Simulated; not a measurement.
**PtS: density, localisation and related maps**

The calculation's input:

```
crystal:
  lattice:
    - [0.0, 2.66755018, 2.66755018]
    - [2.66755018, 0.0, 2.66755018]
    - [2.66755018, 2.66755018, 0.0]
  atoms:
    - { symbol: Pt, position: [0.5, 0.5, 0.5] }
    - { symbol: S, position: [0.0, 0.0, 0.0] }
hamiltonian:
  xc: pbe
  pseudopotentials: { kind: paw }
kpoints:
  mp_grid: { grid: [9, 9, 9] }
scf:
  occupations: { method: fermi_dirac, width: 0.05 }
output:
  forces: true
  stress: true
  eigenvalues: true
  write_density: true
  write_potential: true
  elf: true
  volumetric_format: npy
```

Launched as:

```sh
dft run input.yaml --threads 2 --pin off --max-ram 5632MiB --backend cpu --events-out ev --progress --plain --runs-dir out
```

Below, planes, directions and counts refer to the conventional cell (a = 5.34 Å, b = 5.34 Å, c = 5.34 Å, α = 90.00°, β = 90.00°, γ = 90.00°).

Space group Fm-3m; a generated structure, not necessarily the stable one; built by placing these elements on a known structure type; computed pressure about −16 GPa in this cell.

These are results of Kohn-Sham DFT of a periodic cell, PBE, built-in PAW, not measurements.

In a PAW calculation such maps are meaningful between the atoms, not at the nuclei.

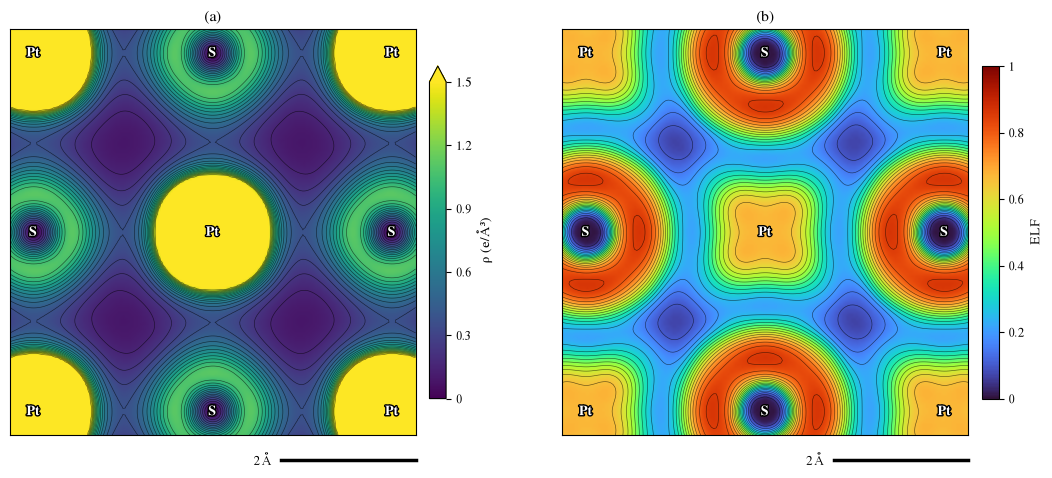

Figure 1. (a) valence charge density (pseudo); (b) electron localisation function on the (010) plane of the conventional cell.

### Describe what can be read from this map.

- Atoms in the plane: Pt and S.
- Pt–S (2.67 Å): the density is about 0.38 e/Å³ at the midpoint; the ELF peaks at about 0.85 in the valence shell of S, 0.8 Å from its nucleus, and drops to about 0.20 between the two atoms.
- Between the atoms the lowest density in this plane is 0.09 e/Å³.
- The features right at Pt lie inside the PAW spheres, where the map follows smoothed inner orbitals and isn't to be read closely.

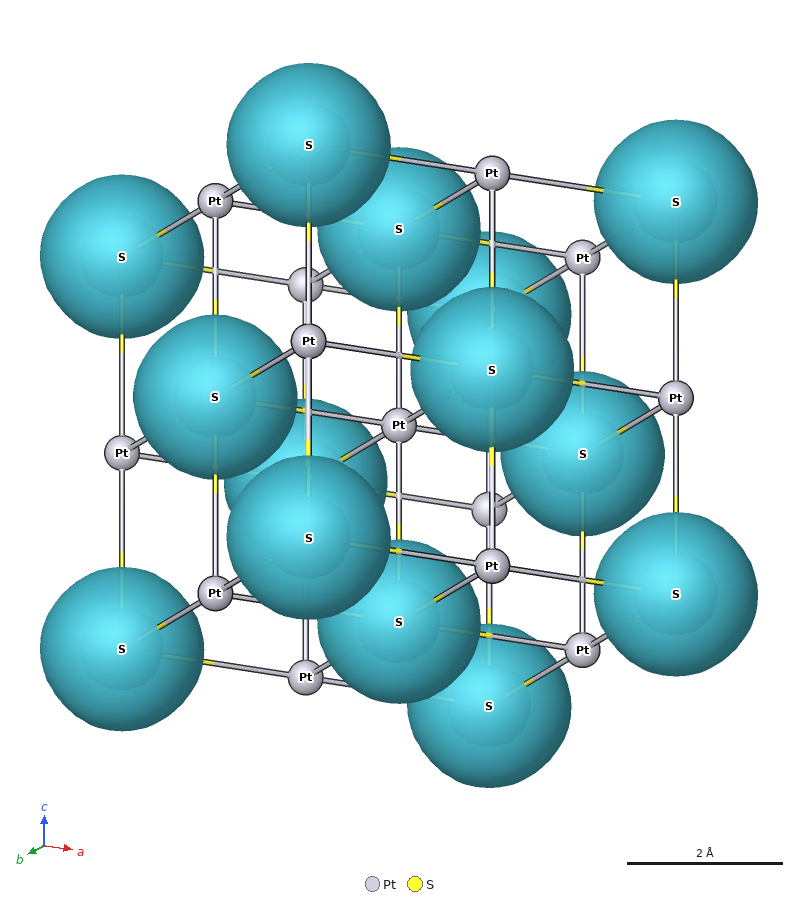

Figure 2. Isosurface of the electron localisation function at 0.7 (cyan), seen at an oblique angle. Core shells and regions of very low density are left out. Sticks mark near contacts.

### Where are the electrons localised?

The ELF exceeds this value in four regions wrapped around S (the valence shell of each), counted in one cell of 8 atoms. Any copies at cell faces, edges or corners count once.

### Does the calculation give a band gap?

It has no gap at the Fermi level in this calculation; for some compounds with open d or f shells that is a failure of the functional, or of the magnetic order tried, and not a property.
